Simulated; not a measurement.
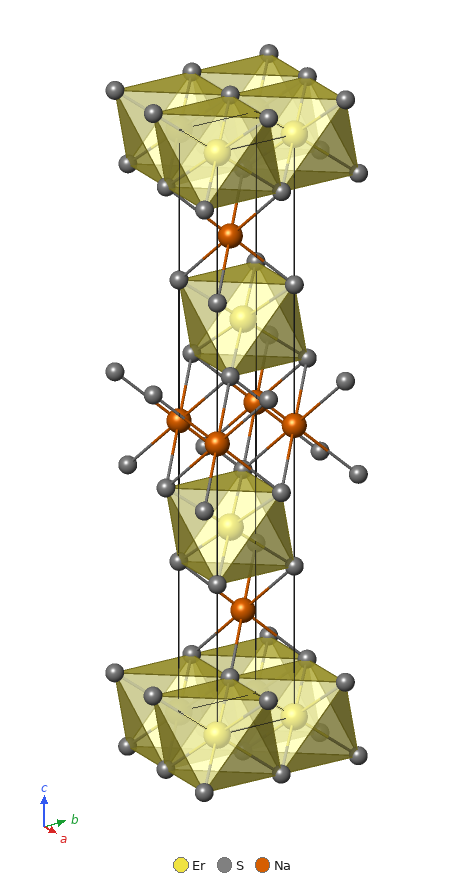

Drawn in the polyhedral manner and seen slightly off an axis. One drawn cell (a repeat of the simulation cell) is framed, with atoms on its boundary repeated. Some atoms of the next cells are drawn as well.

Cell parameters: a = 3.95 Å, b = 3.95 Å, c = 20.02 Å, α = 90.08°, β = 89.92°, γ = 120.12°.

A stick is drawn for Er–S up to 3.44 Å, Na–S up to 3.52 Å (cut-off distances).

The composition is NaErS₂.

**What does the coordination shell of Er look like?**

Six S in an octahedral arrangement at about 2.7 Å.

**How far does the bonding extend?**

With all bonds counted the structure is a three-dimensional framework. Leaving out the bonds to Na, what remains is ErS2 layers parallel to (001).

**Identify the parent structure behind the distortion.**

Strictly the space group is C2/m (No. 12, within 0.01 Å). It is a distorted form of a rhombohedral (trigonal R) structure, space group R-3m (No. 166) within 0.25 Å: α-NaFeO₂ type.

**Which coordination polyhedra are shown, and how do they join?**

The polyhedra are ErS6 octahedra; they share edges.

Origin of the cell: a structure type known for this compound. Earlier steps of the study, as a rule a relaxation of our own, may have changed the cell and positions, so they can lie some per cent off the listed ones. It was the input of a calculation with the program.

Timing: the PBE+U single point behind this (4 atoms in its input) took 20 s (wall time) on 4 threads of Intel Xeon 6975P-C (Granite Rapids), with a peak memory of 0.89 GiB. Command: `dft run input.yaml --threads 4 --pin off --max-ram 7168MiB --backend cpu --events-out ev --progress --plain --runs-dir out`. The host was shared with other jobs. The program was a development build.
